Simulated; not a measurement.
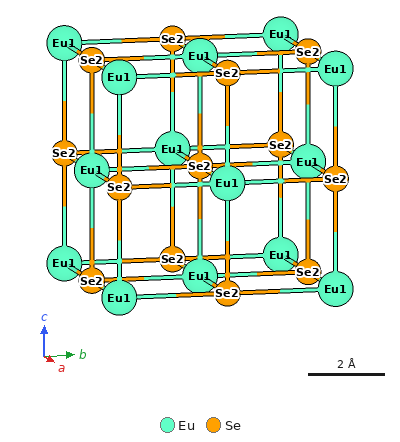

*The starting structure (ball-and-stick view of the cell 4 times as large as that of the calculation, set on its symmetry axes, seen slightly off an axis; atoms are numbered from 1 in the order of the input).*

Near neighbours in the crystal (not all of them lie inside the picture): Eu has 6 Se at 2.96 Å; Se has 6 Eu at 2.96 Å.

Run report: EuSe, geometry relaxation (part 1 of 2)

- system: EuSe (Fm-3m, 2 atoms in the cell)
- method: DFT, LDA, plane waves, PAW, spin-polarised

The structure was built on a prototype by a generator; it need not be a known phase. Figures and captions count atoms from 1; the log counts them from 0 in places.

Input:
```yaml
crystal:
  lattice:
    - [0.0, 2.9596816636, 2.9596816636]
    - [2.9596816636, 0.0, 2.9596816636]
    - [2.9596816636, 2.9596816636, 0.0]
  atoms:
    - { symbol: Eu, position: [0.0, 0.0, 0.0], spin: 7.0 }
    - { symbol: Se, position: [0.5, 0.5, 0.5] }
magnetization:
  spin_polarized: true
kpoints:
  mp_grid: { grid: [11, 11, 11] }
scf:
  occupations: { method: fermi_dirac, width: 0.08 }
hamiltonian:
  xc: lda
  pseudopotentials: { kind: paw }
output:
  forces: true
  stress: true
relax:
  f_tol: 0.005
  max_steps: 40
  cell: {}
basis:
  ecutrho_ratio: 6
```

Machine: 1 thread of Arm Neoverse V2, 112 GiB of memory available, shared host.

Run as:
```bash
dft run input.yaml --threads 1 --pin off --max-ram 3072MiB --backend cpu --events-out ev --progress --plain --runs-dir out
```

Log:
```
Engine: dft, aarch64-unknown-linux-gnu
Pseudopotentials: kind: paw
Pseudopotential: Eu, paw, valence charge 17, recommended cutoff 420 eV (normal), Eu.paw
Pseudopotential: Se, paw, valence charge 16, recommended cutoff 420 eV (normal), Se.paw
Functional definition: SPW92
  exchange = slater_x
  correlation = pw_c
Crystal: 2 atoms, lattice volume = 51.852 Å³
Basis set: ecut = 420 eV, 965 PW (Γ)
Bands: 24, of which v1, the nominal top of the filled ones, is band 17 counted from 1 (16 counted from 0)
Symmetry: 48 space group operations
Space group: Fm-3m (ITA 225), of the structure as read, at distance tolerance 3.7e-5 Å
Magnetic group: BNS 225.116 (UNI 1618), of the structure as read, at distance tolerance 3.7e-5 Å
k-points: 56 of 1331
Non-local potential: Eu, projectors of the file, l = 0: 3, l = 1: 2, l = 2: 2, l = 3: 3
Non-local potential: Se, projectors of the file, l = 0: 2, l = 1: 2, l = 2: 3, l = 3: 1
PAW form: soft (Blöchl's): semilocal exchange-correlation on the pseudo side does not see the compensation charge
PAW frozen core: Eu, regenerated for the run's functional, and the local potential with it (the file was generated under x = pbe(κ = 0.804, μ = 0.2195149727645171), c = pbe(β = 0.06672455060314922))
PAW frozen core: Se, regenerated for the run's functional, and the local potential with it (the file was generated under x = pbe(κ = 0.804, μ = 0.2195149727645171), c = pbe(β = 0.06672455060314922))
PAW one-centre angular grid: Eu, 590 points (default); XC on 64 Gauss nodes
PAW one-centre angular grid: Se, 590 points (default); XC on 64 Gauss nodes
Initial density: superposition of atomic densities (chi_scale 0.1, normalization cell)
Starting moments: Σ|m| = 7 μB on 1 of 2 sites
Initial wavefunctions: pseudopotential atomic-orbital guess
Functional: x = slater, c = lda
iter 1 solved again at ethr=1.66e-3 eV; its pass at ethr=3.10e-3 eV (dr2=5.48e-1 eV) is discarded
SCF iter   1: F=—  HF=-13952.518338 eV  |F-HF|=—  |Δ(HF+E_count)|=         —  Δρ=3.75e-2 (↑3.75e-2 ↓2.10e-2)  dr2=5.49e-1  dr2_m=3.24e-1  M=6.766 μB ∫|m|=6.859 μB  β_m=0.30  ethr=1.66e-3  ⟨swp⟩=1.0  Hψ=14180  notcnv=0
Mixer restart at iter 1: flushing history
preconditioner: auto → Kerker (q_TF=auto, 2.530 Å⁻¹)  [metal: Δε(μ)=0.025 eV  Ē_g=11.852 eV  σ=0.080 eV  W_gap=0.08  n_scr=14 (ndim 8)  ℏωp=23.6 eV  f_vac=0.000  D(μ)=3.17/eV (n_scr^D=26)]
spin=Collinear: Kerker preconditioning applied to the charge; magnetization (m = ρ↑ − ρ↓) channel mixes plain (no charge-response kernel on spin).
SCF iter   2: F=—  HF=-13952.687963 eV  |F-HF|=—  |Δ(HF+E_count)|=   1.70e-1  Δρ=2.44e-2 (↑2.44e-2 ↓1.50e-2)  dr2=2.89e-1  dr2_m=1.41e-1  M=6.769 μB ∫|m|=6.863 μB  β_m=0.51  ethr=1.66e-3  ⟨swp⟩=2.6  Hψ=4238  notcnv=0  defer=1
SCF iter   3: F=—  HF=-13952.972125 eV  |F-HF|=—  |Δ(HF+E_count)|=   2.84e-1  Δρ=1.36e-2 (↑1.36e-2 ↓4.66e-3)  dr2=1.07e-1  dr2_m=2.69e-2  M=6.813 μB ∫|m|=6.915 μB  β_m=0.65  ethr=8.75e-4  ⟨swp⟩=2.6  Hψ=5219  notcnv=0  defer=2
SCF iter   4: F=—  HF=-13953.149912 eV  |F-HF|=—  |Δ(HF+E_count)|=   1.78e-1  Δρ=5.30e-3 (↑5.30e-3 ↓2.75e-3)  dr2=4.01e-2  dr2_m=1.86e-3  M=6.871 μB ∫|m|=6.978 μB  β_m=0.83  ethr=3.24e-4  ⟨swp⟩=3.0  Hψ=5541  notcnv=0  defer=21
SCF iter   5: F=—  HF=-13953.174035 eV  |F-HF|=—  |Δ(HF+E_count)|=   2.41e-2  Δρ=1.05e-3 (↑1.05e-3 ↓1.01e-3)  dr2=4.70e-3  dr2_m=5.13e-6  M=6.913 μB ∫|m|=7.022 μB  β_m=0.76  ethr=1.21e-4  ⟨swp⟩=3.1  Hψ=6072  notcnv=0  defer=27
SCF iter   6: F=—  HF=-13953.171679 eV  |F-HF|=—  |Δ(HF+E_count)|=   2.36e-3  Δρ=8.13e-4 (↑8.13e-4 ↓7.00e-4)  dr2=1.08e-3  dr2_m=3.99e-5  M=6.913 μB ∫|m|=7.022 μB  β_m=0.88  ethr=1.42e-5  ⟨swp⟩=2.0  Hψ=4853  notcnv=0  defer=27
SCF iter   7: F=—  HF=-13953.172213 eV  |F-HF|=—  |Δ(HF+E_count)|=   5.34e-4  Δρ=2.21e-4 (↑2.21e-4 ↓2.06e-4)  dr2=1.19e-4  dr2_m=2.54e-6  M=6.907 μB ∫|m|=7.016 μB  β_m=0.94  ethr=3.26e-6  ⟨swp⟩=2.3  Hψ=4703  notcnv=0  defer=29
SCF iter   8: F=—  HF=-13953.172227 eV  |F-HF|=—  |Δ(HF+E_count)|=   1.46e-5  Δρ=1.52e-4 (↑1.52e-4 ↓4.31e-5)  dr2=1.30e-5  dr2_m=2.77e-6  M=6.906 μB ∫|m|=7.015 μB  β_m=0.97  ethr=3.60e-7  ⟨swp⟩=2.1  Hψ=3809  notcnv=0  defer=30
SCF iter   9: F=—  HF=-13953.172245 eV  |F-HF|=—  |Δ(HF+E_count)|=   1.71e-5  Δρ=4.59e-5 (↑4.59e-5 ↓7.80e-6)  dr2=1.14e-6  dr2_m=2.50e-7  M=6.905 μB ∫|m|=7.014 μB  β_m=0.99  ethr=3.95e-8  ⟨swp⟩=2.0  Hψ=4114  notcnv=0  defer=30
SCF iter  10: F=—  HF=-13953.172247 eV  |F-HF|=—  |Δ(HF+E_count)|=   2.49e-6  Δρ=4.63e-6 (↑4.63e-6 ↓2.36e-6)  dr2=1.73e-8  dr2_m=1.51e-9  M=6.905 μB ∫|m|=7.014 μB  β_m=0.99  ethr=3.45e-9  ⟨swp⟩=2.0  Hψ=4319  notcnv=0  defer=30
SCF iter  11: F=-13953.172247 eV  HF=-13953.172247 eV  |F-HF|=2.51e-8  |Δ(HF+E_count)|=   1.65e-8  Δρ=7.49e-6 (↑7.49e-6 ↓6.04e-7)  dr2=2.60e-8  dr2_m=6.63e-9  M=6.905 μB ∫|m|=7.014 μB  ethr=5.25e-11  ⟨swp⟩=3.0  Hψ=9639  notcnv=0
SCF 1 converged in 11 iterations: F = -13953.172247 eV  dr2 = 2.60e-8
  greatest PAW one-centre occupation: 1.000 electrons in one spin orbital (limit 2), on the Eu atom at site 0 (counted from 0), in its partial waves of l = 0
relax step   1: F+E_penalty+E_count = -13953.17224710 eV  Δ(F+E_penalty+E_count) = +0.000e0 eV  max|allowed force component| = 8.875e-30 eV/Å  Δτ_max = 0.0000 Å  P = -0.762 GPa  Ω = 51.852 Å³  (11 SCF iters, dr2 threshold 1.00e-7 eV, accepted)
Crystal: 2 atoms, lattice volume = 50.778 Å³
Initial density: handed on by an earlier stage of this run
Starting moments: Σ|m| = 7 μB on 1 of 2 sites; this step starts from the density that it was given
Initial wavefunctions: those handed on with the density
iter 1 solved again at ethr=5.18e-7 eV; its pass at ethr=3.10e-3 eV (dr2=1.71e-4 eV) is discarded
SCF iter   1: F=—  HF=-13953.171456 eV  |F-HF|=—  |Δ(HF+E_count)|=         —  Δρ=2.94e-3 (↑2.75e-3 ↓2.94e-3)  dr2=2.12e-4  dr2_m=3.70e-3  M=6.902 μB ∫|m|=7.012 μB  β_m=0.65  ethr=5.18e-7  ⟨swp⟩=2.8  Hψ=16653  notcnv=0
preconditioner: auto → Kerker (q_TF=auto, 2.539 Å⁻¹)  [metal: Δε(μ)=0.007 eV  Ē_g=11.513 eV  σ=0.080 eV  W_gap=0.02  n_scr=14 (ndim 8)  ℏωp=23.9 eV  f_vac=0.000  D(μ)=1.27/eV (n_scr^D=8)]
spin=Collinear: Kerker preconditioning applied to the charge; magnetization (m = ρ↑ − ρ↓) channel mixes plain (no charge-response kernel on spin).
SCF iter   2: F=—  HF=-13953.173358 eV  |F-HF|=—  |Δ(HF+E_count)|=   1.90e-3  Δρ=1.22e-3 (↑1.22e-3 ↓1.22e-3)  dr2=5.30e-5  dr2_m=6.82e-4  M=6.900 μB ∫|m|=7.010 μB  β_m=0.65  ethr=5.18e-7  ⟨swp⟩=2.0  Hψ=4510  notcnv=0
SCF iter   3: F=—  HF=-13953.173832 eV  |F-HF|=—  |Δ(HF+E_count)|=   4.74e-4  Δρ=4.09e-4 (↑4.09e-4 ↓1.37e-4)  dr2=9.39e-5  dr2_m=1.44e-5  M=6.896 μB ∫|m|=7.006 μB  β_m=0.55  ethr=1.60e-7  ⟨swp⟩=2.0  Hψ=3995  notcnv=0
SCF iter   4: F=—  HF=-13953.173869 eV  |F-HF|=—  |Δ(HF+E_count)|=   3.73e-5  Δρ=1.47e-4 (↑1.47e-4 ↓7.31e-5)  dr2=1.46e-5  dr2_m=2.07e-6  M=6.896 μB ∫|m|=7.006 μB  β_m=0.77  ethr=1.60e-7  ⟨swp⟩=2.0  Hψ=3735  notcnv=0
SCF iter   5: F=—  HF=-13953.173920 eV  |F-HF|=—  |Δ(HF+E_count)|=   5.07e-5  Δρ=1.09e-4 (↑1.09e-4 ↓1.95e-5)  dr2=8.44e-6  dr2_m=1.12e-6  M=6.895 μB ∫|m|=7.004 μB  β_m=0.89  ethr=4.42e-8  ⟨swp⟩=2.0  Hψ=3994  notcnv=0
SCF iter   6: F=—  HF=-13953.173925 eV  |F-HF|=—  |Δ(HF+E_count)|=   4.62e-6  Δρ=1.51e-5 (↑1.51e-5 ↓1.17e-5)  dr2=4.10e-7  dr2_m=1.70e-8  M=6.894 μB ∫|m|=7.003 μB  β_m=0.94  ethr=2.56e-8  ⟨swp⟩=2.0  Hψ=3998  notcnv=0
SCF iter   7: F=—  HF=-13953.173925 eV  |F-HF|=—  |Δ(HF+E_count)|=   8.29e-8  Δρ=6.38e-6 (↑6.38e-6 ↓4.21e-6)  dr2=5.36e-8  dr2_m=3.57e-9  M=6.894 μB ∫|m|=7.003 μB  β_m=0.88  ethr=1.24e-9  ⟨swp⟩=2.1  Hψ=4555  notcnv=0
SCF iter   8: F=-13953.173925 eV  HF=-13953.173925 eV  |F-HF|=1.23e-8  |Δ(HF+E_count)|=   2.25e-8  Δρ=2.87e-6 (↑2.87e-6 ↓1.66e-6)  dr2=7.47e-9  dr2_m=1.02e-9  M=6.894 μB ∫|m|=7.003 μB  ethr=1.62e-10  ⟨swp⟩=2.7  Hψ=9376  notcnv=0
SCF 2 converged in 8 iterations: F = -13953.173925 eV  dr2 = 7.47e-9
relax step   2: F+E_penalty+E_count = -13953.17392457 eV  Δ(F+E_penalty+E_count) = -1.677e-3 eV  max|allowed force component| = 3.747e-30 eV/Å  Δτ_max = 0.0000 Å  P = +0.423 GPa  Ω = 50.778 Å³  energy of the carried Pulay correction = +4.650e-4 eV  (8 SCF iters, dr2 threshold 2.00e-7 eV, accepted)
Crystal: 2 atoms, lattice volume = 51.157 Å³
iter 1 solved again at ethr=7.31e-8 eV; its pass at ethr=3.10e-3 eV (dr2=2.41e-5 eV) is discarded
SCF iter   1: F=—  HF=-13953.173927 eV  |F-HF|=—  |Δ(HF+E_count)|=         —  Δρ=1.05e-3 (↑9.88e-4 ↓1.05e-3)  dr2=2.73e-5  dr2_m=4.77e-4  M=6.895 μB ∫|m|=7.004 μB  β_m=0.65  ethr=7.31e-8  ⟨swp⟩=3.2  Hψ=16885  notcnv=0
preconditioner: auto → Kerker (q_TF=auto, 2.536 Å⁻¹)  [metal: Δε(μ)=0.077 eV  Ē_g=11.505 eV  σ=0.080 eV  W_gap=0.22  n_scr=14 (ndim 8)  ℏωp=23.8 eV  f_vac=0.000  D(μ)=1.34/eV (n_scr^D=14)]
spin=Collinear: Kerker preconditioning applied to the charge; magnetization (m = ρ↑ − ρ↓) channel mixes plain (no charge-response kernel on spin).
SCF iter   2: F=—  HF=-13953.174167 eV  |F-HF|=—  |Δ(HF+E_count)|=   2.39e-4  Δρ=4.42e-4 (↑4.42e-4 ↓4.35e-4)  dr2=7.56e-6  dr2_m=8.84e-5  M=6.896 μB ∫|m|=7.005 μB  β_m=0.65  ethr=7.31e-8  ⟨swp⟩=2.0  Hψ=3952  notcnv=0
SCF iter   3: F=—  HF=-13953.174227 eV  |F-HF|=—  |Δ(HF+E_count)|=   6.03e-5  Δρ=1.70e-4 (↑1.70e-4 ↓4.75e-5)  dr2=1.52e-5  dr2_m=2.66e-6  M=6.897 μB ∫|m|=7.006 μB  β_m=0.53  ethr=2.29e-8  ⟨swp⟩=2.0  Hψ=4000  notcnv=0
SCF iter   4: F=—  HF=-13953.174233 eV  |F-HF|=—  |Δ(HF+E_count)|=   5.56e-6  Δρ=6.72e-5 (↑6.72e-5 ↓2.81e-5)  dr2=2.76e-6  dr2_m=4.36e-7  M=6.897 μB ∫|m|=7.006 μB  β_m=0.77  ethr=2.29e-8  ⟨swp⟩=2.0  Hψ=3751  notcnv=0
SCF iter   5: F=—  HF=-13953.174243 eV  |F-HF|=—  |Δ(HF+E_count)|=   1.00e-5  Δρ=3.82e-5 (↑3.82e-5 ↓9.28e-6)  dr2=1.26e-6  dr2_m=1.21e-7  M=6.898 μB ∫|m|=7.007 μB  β_m=0.88  ethr=8.36e-9  ⟨swp⟩=2.0  Hψ=3991  notcnv=0
SCF iter   6: F=—  HF=-13953.174243 eV  |F-HF|=—  |Δ(HF+E_count)|=   5.51e-7  Δρ=8.31e-6 (↑8.31e-6 ↓4.05e-6)  dr2=1.22e-7  dr2_m=4.17e-9  M=6.898 μB ∫|m|=7.007 μB  β_m=0.94  ethr=3.83e-9  ⟨swp⟩=2.0  Hψ=3986  notcnv=0
SCF iter   7: F=-13953.174243 eV  HF=-13953.174243 eV  |F-HF|=8.09e-9  |Δ(HF+E_count)|=   2.34e-8  Δρ=1.92e-6 (↑1.92e-6 ↓1.07e-6)  dr2=7.22e-9  dr2_m=2.28e-10  M=6.898 μB ∫|m|=7.007 μB  ethr=3.69e-10  ⟨swp⟩=3.0  Hψ=10160  notcnv=0
SCF 3 converged in 7 iterations: F = -13953.174243 eV  dr2 = 7.22e-9
relax step   3: F+E_penalty+E_count = -13953.17424313 eV  Δ(F+E_penalty+E_count) = -3.186e-4 eV  max|allowed force component| = 3.681e-30 eV/Å  Δτ_max = 0.0000 Å  P = -0.010 GPa  Ω = 51.157 Å³  energy of the carried Pulay correction = +2.992e-4 eV  (7 SCF iters, dr2 threshold 2.00e-7 eV, accepted)
Initial wavefunctions: pseudopotential atomic-orbital guess (no wavefunctions were taken with the density)
iter 1 solved again at ethr=4.17e-9 eV; its pass at ethr=3.10e-3 eV (dr2=1.38e-6 eV) is discarded
```

Run time: the run behind this (2 atoms in its input) took 31 s (wall time) on one thread of Arm Neoverse V2. The machine was shared with other jobs. The program was a development build.
